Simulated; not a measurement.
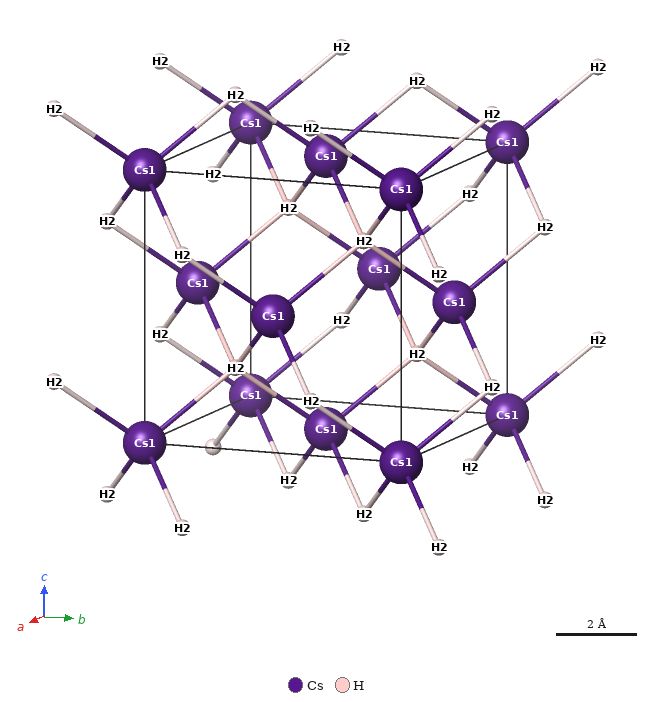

The structure (ball-and-stick view of the cell 4 times as large as that of the calculation, set on its symmetry axes, seen slightly off an axis; neighbours outside the cell are drawn fainter; atoms are numbered from 1 in the order of the input). An atom can appear more than once, as a periodic image.

Single-point calculation, with input and output: CsH

- system: CsH (F-43m, 2 atoms in the cell)
- method: DFT, PBEsol, plane waves, PAW, no spin polarisation

The structure was built on a prototype by a generator. Some settings of this run were made unusual or wrong on purpose. The geometry comes from this level: r2SCAN. Figures and captions count atoms from 1; the log counts them from 0 in places.

### Input file
```yaml
crystal:
  lattice:
    - [0.0, 3.4951746506, 3.4951746506]
    - [3.4951746506, 0.0, 3.4951746506]
    - [3.4951746506, 3.4951746506, 0.0]
  atoms:
    - { symbol: Cs, position: [0.0, 0.0, 0.0] }
    - { symbol: H, position: [0.25, 0.25, 0.25] }
kpoints:
  mp_grid: { grid: [1, 1, 1] }
hamiltonian:
  xc: pbesol
scf:
  occupations: { method: fixed }
output:
  optics:
    e_range: [0, 15]
    de: 0.05
    sigma: 0.4
    scissors: 2.5
    scheme: fermi_dirac
    bands: { spectra_wanted_up_to: 15 }
```

Run as:
```bash
dft run input.yaml --threads 4 --pin off --max-ram 3686MiB --backend cpu --events-out ev --progress --plain --runs-dir out
```

### What the program printed
```
Engine: dft, aarch64-unknown-linux-gnu
Pseudopotentials: kind: paw
Pseudopotential: Cs, paw, valence charge 9, recommended cutoff 420 eV (normal), Cs.paw
Pseudopotential: H, paw, valence charge 1, recommended cutoff 420 eV (normal), H.paw
Functional definition: PBEsol
  exchange = pbesol_x
  correlation = pbesol_c
Crystal: 2 atoms, lattice volume = 85.396 Å³
Basis set: ecut = 420 eV, 1687 PW (Γ)
Bands: 9, of which v1, the nominal top of the filled ones, is band 5 counted from 1 (4 counted from 0)
Symmetry: 24 space group operations
Space group: F-43m (ITA 216), of the structure as read, at distance tolerance 4.4e-5 Å
k-points: 1
Non-local potential: Cs, projectors of the file, l = 0: 3, l = 1: 2, l = 2: 2, l = 3: 2
Non-local potential: H, projectors of the file, l = 0: 2, l = 1: 1
PAW form: soft (Blöchl's): semilocal exchange-correlation on the pseudo side does not see the compensation charge
PAW frozen core: Cs, regenerated for the run's functional, and the local potential with it (the file was generated under x = pbe(κ = 0.804, μ = 0.2195149727645171), c = pbe(β = 0.06672455060314922))
PAW one-centre angular grid: Cs, 194 points (default); XC on 64 Gauss nodes
PAW one-centre angular grid: H, 110 points (default); XC on 64 Gauss nodes
Initial density: superposition of atomic densities (neutral atoms: chi_scale 0, normalization atom), corrected by the library's trained network
Initial wavefunctions: pseudopotential atomic-orbital guess
Functional: x = pbesol(κ = 0.804, μ = 0.12345679012345678), c = pbesol(β = 0.046)
SCF iter   1: F=—  HF=-5602.449443 eV  |F-HF|=—  |Δ(HF+E_count)|=         —  Δρ=2.25e-2  dr2=7.64e-1  ethr=1.77e-3  ⟨swp⟩=5.0  Hψ=62  notcnv=0
preconditioner: auto → none  [insulator: Δε(μ)=5.218 eV  Ē_g=10.951 eV  n_scr=14 (ndim 8)  ℏωp=11.4 eV  f_vac=0.161  ε∞_Penn≈2.1]
SCF iter   2: F=—  HF=-5602.234467 eV  |F-HF|=—  |Δ(HF+E_count)|=   2.15e-1  Δρ=2.47e-3  dr2=3.81e-3  ethr=1.77e-3  ⟨swp⟩=3.0  Hψ=25  notcnv=0
SCF iter   3: F=—  HF=-5602.235947 eV  |F-HF|=—  |Δ(HF+E_count)|=   1.48e-3  Δρ=1.05e-3  dr2=7.97e-4  ethr=3.81e-5  ⟨swp⟩=3.0  Hψ=23  notcnv=0
SCF iter   4: F=—  HF=-5602.236808 eV  |F-HF|=—  |Δ(HF+E_count)|=   8.61e-4  Δρ=1.33e-4  dr2=3.05e-5  ethr=7.97e-6  ⟨swp⟩=2.0  Hψ=14  notcnv=0
SCF iter   5: F=—  HF=-5602.236801 eV  |F-HF|=—  |Δ(HF+E_count)|=   6.94e-6  Δρ=2.36e-5  dr2=7.05e-7  ethr=3.05e-7  ⟨swp⟩=3.0  Hψ=14  notcnv=0
SCF iter   6: F=—  HF=-5602.236801 eV  |F-HF|=—  |Δ(HF+E_count)|=   6.48e-7  Δρ=2.19e-6  dr2=6.55e-9  ethr=7.05e-9  ⟨swp⟩=2.0  Hψ=13  notcnv=0
SCF iter   7: F=—  HF=-5602.236801 eV  |F-HF|=—  |Δ(HF+E_count)|=  3.49e-10  Δρ=3.09e-7  dr2=7.18e-11  ethr=6.55e-11  ⟨swp⟩=2.0  Hψ=13  notcnv=0
SCF iter   8: F=-5602.236801 eV  HF=-5602.236801 eV  |F-HF|=1.82e-12  |Δ(HF+E_count)|=  9.19e-11  Δρ=2.04e-8  dr2=5.16e-13  ethr=1.00e-12  ⟨swp⟩=4.0  Hψ=34  notcnv=0
SCF 1 converged in 8 iterations: F = -5602.236801 eV  dr2 = 5.16e-13
  greatest PAW one-centre occupation: 0.937 electrons in one spin orbital (limit 2), on the Cs atom at site 0 (counted from 0), in its partial waves of l = 0
```

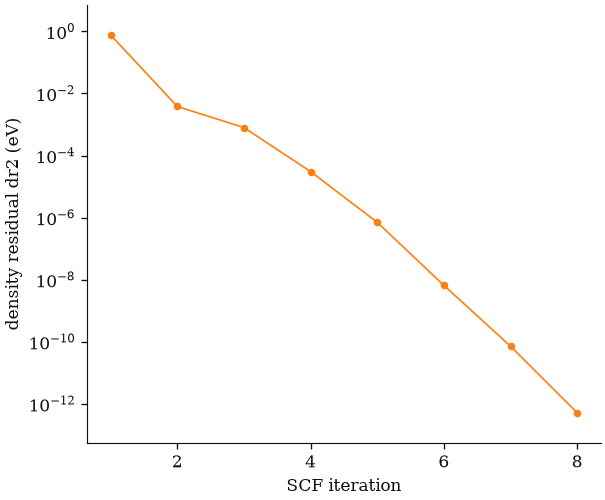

Convergence of the self-consistent field: density residual dr2 against the SCF iteration. The residual falls at every step.

```
NSCF: frozen V_eff on 1 k-points
Optics k sum: 0 of 1 k-points
Optics k sum: 1 of 1 k-points
Optics k sum: 0 of 1 k-points
Optics k sum: 1 of 1 k-points
Optics k sum: 0 of 1 k-points
Optics k sum: 1 of 1 k-points
WARN: output.optics: on 261 of the rows wanted, those up to 15.000 eV, the energy-loss function is not bounded in the bands left out, and is left empty along some axis. In full: what the bands over the 28 summed would add to eps1, eps2 and the energy-loss function is held between a lower and an upper bound (10 Lanczos steps). eps1, eps2 and their loss function (loss_summed_bands) are given on every row as the summed bands alone make them. Along an axis, on a row where the two bounds hold the loss function to about 1 % of the greater of itself and 0.5 % of |1/eps|, its cell (loss_completed) is given, with the completed eps1 and eps2 that it is formed of (a cell that is left empty reads nan in the table and null in the record). The two bounds hold it so along every axis on 40 of the 301 rows up to 15.000 eV; on the other 261, the lowest at 0.000 eV, those cells are left empty along some axis; the steps ended with no row wanted left that a further step could bound, as where the summed bands' own error is too great, or, of a sum inside the cells of its k-points, where these part, or are assumed to part, too far in what the bands left out add (a denser output.optics.nscf_kmesh narrows that). The run works to bound the rows up to 15.000 eV and no higher ones: a peak of the loss function over that energy may be left empty with no warning. To have the run work for it, set output.optics.bands.spectra_wanted_up_to to a higher energy. perfect_screening_sum, loss_f_sum_n_eff and, beside carriers, perfect_screening_limit are those of loss_summed_bands: over the bounded function the two sums would run over rows that are not all bounded, and lack what the bands left out lay past the top of the energy grid. Bounded is said of the bands left out alone, which are those that the basis at basis.ecutwfc holds: it says nothing of that cutoff, of the k-point mesh, of what the sum inside its cells errs by (eps2_relative_error), of the factors of all_electron_strengths, nor of how far the SCF is converged. The bands left out are taken at the k-points, and what their mean over the points' cells stands off that by is in neither bound: what is assumed of it, which the test of a row counts in, is 0.49 % of |eps| at the most among the values given; a lone k-point or star has no spread of its own, and two or three are taken to part by no less than one; an output.optics.nscf_kmesh whose points fall into four stars or more gives its own (unshifted, two points a side of a simple cubic cell, which gave two of 64 atoms their empty rows back, and three of a face- or body-centred one)
SCF converged after 8 iterations
Free energy (F): -5602.236801 eV
Harris-Foulkes:  -5602.236801 eV  (|F-HF|=1.82e-12)
Internal energy: -5602.236801 eV  (E = F + TS)
E sigma→0 (E₀):  -5602.236801 eV
Fermi energy:    -0.466558 eV
--- Per-component energies (eV) ---
  E_band       = -77.048631
  E_kinetic    = 153.910178
  E_local      = -339.578543  (includes V_loc(G=0)·N_el)
  E_nonlocal   = 32.972886
  E_hartree    = 117.419315
  E_xc         = -180.828788
  E_vxc        = -136.620036  (∫ρ·V_xc dr)
  E_paw        = -4984.182969  (= ΣΔE_a)
  E_vpaw       = -22.570812  (= ΣTr[D̂ρ^β])
  E_aug_tail   = -0.000933  (compensation charges beyond the density's cutoff)
  E_ewald      = -402.092106
  E_core_change = 0.144160  (= ΣΔE_core)
  E_smearing   = -0.000000  (= −TS)
  E_closure    = -0.000000  (closes the sum)
  Σ components = -5602.236801   (vs F -5602.236801, Δ=0.00e0)
--- Band table (eV) ---
  k-point 0: bands = ["-19.4786", "-6.1930", "-6.1930", "-6.1930", "-0.4666", "4.8760", "6.3015", "6.3015", "6.3015"]
```

### File optics_head.txt
```
# E[eV]	eps2_xx	eps2_yy	eps2_zz	eps2_xy	eps2_xz	eps2_yz	eps1_xx	eps1_yy	eps1_zz	eps1_xy	eps1_xz	eps1_yz	loss_summed_bands_xx	loss_summed_bands_yy	loss_summed_bands_zz	eps1_completed_xx	eps1_completed_yy	eps1_completed_zz	eps2_completed_xx	eps2_completed_yy	eps2_completed_zz	loss_completed_xx	loss_co
# format = dft-optics/6
# eps_inf(xx yy zz) = 2.119729 2.119729 2.119729
# eps_inf_bands = summed_not_bounded
# eps_inf_summed_bands(xx yy zz) = 2.119729 2.119729 2.119729
# eps_inf_completed(xx yy zz) = withheld withheld withheld
# k_sum = mesh_cells
# eps2_relative_error = 0.0076
# eps_inf_relative_error = 0.0314
# f_sum_n_eff(xx yy zz) = 9.774856 9.774856 9.774856 of n_electrons = 10.000000
# f_sum_n_eff_momentum_only(xx yy zz) = 8.801266 8.801266 8.801266
# loss_f_sum_n_eff(xx yy zz) = 11.890167 11.890167 11.890167
# perfect_screening_sum(xx yy zz) = 0.528242 0.528242 0.528242
# perfect_screening_sum_on_rows(xx yy zz) = 0.528242 0.528242 0.528242
# the maxima of the summed bands' own loss function (the loss_summed_bands columns) are measured between the rows too: peak_sampling_summed_bands says what part of their heights the rows count for, and missed_extrema_summed_bands lists those of which they count for under four fifths, the half width
# peak_sampling_summed_bands_xx(least_part_sampled least_sampled_at_ev n_extrema n_missed) = 9.995551e-1 7.426822031413719 2 0
# peak_sampling_summed_bands_yy(least_part_sampled least_sampled_at_ev n_extrema n_missed) = 9.995551e-1 7.4268220314137166 2 0
# peak_sampling_summed_bands_zz(least_part_sampled least_sampled_at_ev n_extrema n_missed) = 9.995551e-1 7.426822031413708 2 0
# peak_sampling_completed and missed_extrema_completed say the same of the loss function that is bounded in the bands left out (the loss_completed columns), of its maxima between two points that are bounded alone
# peak_sampling_completed_xx(least_part_sampled least_sampled_at_ev n_extrema n_missed) = none
# peak_sampling_completed_yy(least_part_sampled least_sampled_at_ev n_extrema n_missed) = none
# peak_sampling_completed_zz(least_part_sampled least_sampled_at_ev n_extrema n_missed) = none
# n_bands = 28
# n_bands_set_by = photon_energy
# the loss_summed_bands columns' heights are not shown to be converged in n_bands (drawn for output.optics.bands)
# valid_up_to_ev = 17.202270
# least_direct_gap_ev = 5.342567e0 at k(fractional) = 0.000000 0.000000 0.000000, k_point = 0, channel = 0, bands = 4 5 (counted from 0)
# evaluated_top_ev = 50.500000
# all_electron_strengths = true
# band_completion = completed
# the eps1, eps2 and loss_summed_bands columns, and eps_inf_summed_bands or eps1_interband_at_0, are the summed bands' own on every row. eps_inf is eps_inf_completed where that is given along all three axes. loss_summed_bands is the loss function of that eps1 and eps2 (beside carriers the total's).
# response = whole
# tolerance = 0.01
# method = lanczos_chains
# lanczos_steps = 10
# chains_run = together
# ended_by = wanted_rows_settled
# boundable_up_to_ev = 18.402270
# wanted_up_to_ev = 15.000000
# the run works to bound the rows up to wanted_up_to_ev and no higher ones, so that a peak of the completed columns over that energy may read nan with no warning: a higher spectra_wanted_up_to under output.optics.bands (a deck at auto types it in the place of auto) has the run work for it too
# change_inside_cells = 0.0049 (assumed)
# the bands left out are taken at the k-points, and what their mean over the points' cells stands off that by is in neither bound: this much, as a part of |eps| at the most among the values given, which the test of a row counts in (under method = linear_solves it holds an estimate of how far a sum a
# bound_at_0(xx yy zz) = limited_by_mesh_spread limited_by_mesh_spread limited_by_mesh_spread
# rows_by_bound_xx(bounded bounds_too_wide limited_by_band_error limited_by_mesh_spread above_boundable_range not_finite) = 40 0 0 261 0 0
# rows_by_bound_yy(bounded bounds_too_wide limited_by_band_error limited_by_mesh_spread above_boundable_range not_finite) = 40 0 0 261 0 0
# rows_by_bound_zz(bounded bounds_too_wide limited_by_band_error limited_by_mesh_spread above_boundable_range not_finite) = 40 0 0 261 0 0
# bounded_ranges_ev_xx = 4.850000-6.800000
# bounded_ranges_ev_yy = 4.850000-6.800000
# bounded_ranges_ev_zz = 4.850000-6.800000
```

### Outcome

| quantity | value |
| --- | --- |
| outcome | converged |
| space group (tolerance 0.01 Å) | F-43m (216) |
| electrons treated | 10 |
| free energy | −5602.2368 eV |
| Fermi energy | −0.467 eV |
| gap on the k-point mesh | 5.34 eV |
| hardware | 4 threads of Arm Neoverse V1, 24 GiB of memory available, shared host |
| wall time | 2.6 s (CPU time 7 s) |
| peak memory | 0.37 GiB |

### Diagnosis

Some settings of this run were drawn to be unusual or wrong. It converged; results that depend on the unusual settings are not reference values. The mesh needn't hold the band edges, so the true gap of this method can differ.
